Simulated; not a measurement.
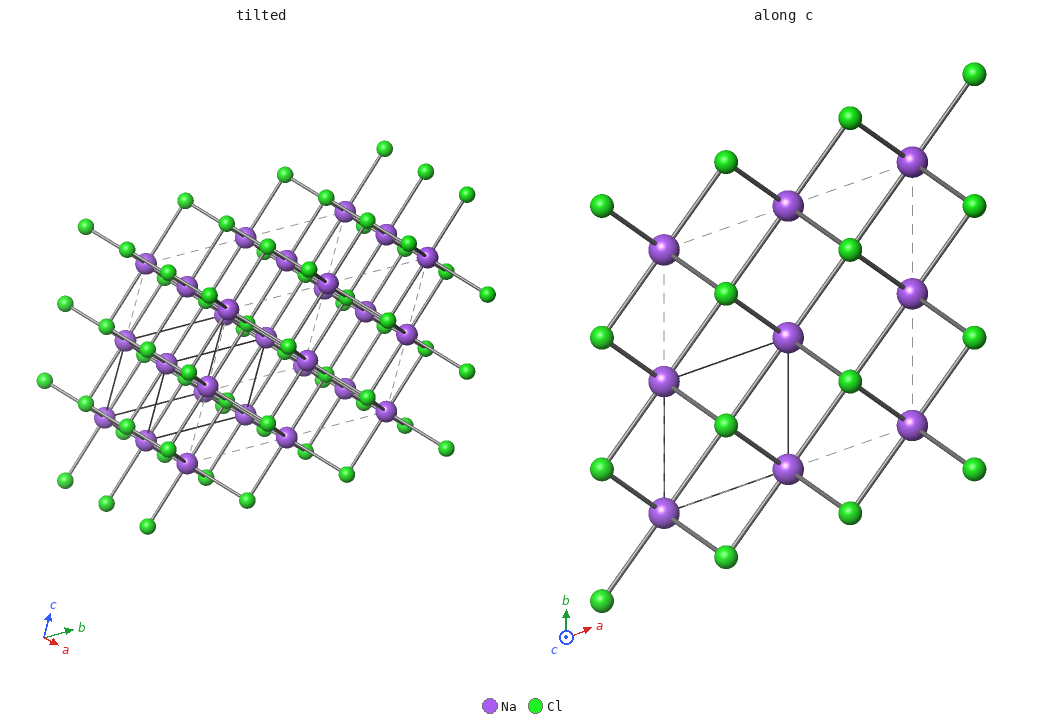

The figure gives a ball-and-stick picture of the atoms, viewed slightly off an axis and along the c axis. The picture spans 2×2×2 cells, one simulation cell being drawn with solid lines. Some atoms of the next cells are drawn as well.

This input was run:
```yaml
crystal:
  lattice:
    - [0.0, 2.9148067784, 2.9148067784]
    - [2.9148067784, 0.0, 2.9148067784]
    - [2.9148067784, 2.9148067784, 0.0]
  atoms:
    - { symbol: Na, position: [0.0, 0.0, 0.0] }
    - { symbol: Cl, position: [0.5, 0.5, 0.5] }
kpoints:
  mp_grid: { grid: [4, 4, 4] }
hamiltonian:
  xc: pbe
scf:
  occupations: { method: fixed }
gw:
  n_empty_bands: 206
  ecut_chi: 150
  qp_bands: [v2, c2]
  qp_kpoints: band_edges
  screening: { model: contour_deformation }
```

Electronic-structure method: G0W0 on PBE, plane waves, PAW. Parameters: a kinetic-energy cutoff of 420 eV, 4×4×4 k-mesh, no spin polarisation.

**What is the electronic character?**

An insulator with a GW gap of 7.54 eV on the k-mesh; by the Kohn–Sham levels that the GW step starts from, with a gap of 4.75 eV, direct.

Starting structure: a structure type filled with these elements by a generator (whether the compound takes this form wasn't checked). Earlier steps of the study may have refined or changed the cell and positions. It was the input of a calculation with the program.

Cost: the run behind this (2 atoms in its input) needed 10 s of wall time on one NVIDIA H100 GPU, with 2 threads of AMD EPYC 7R13 (Zen 3). The host was shared with other jobs. The program was a development build.
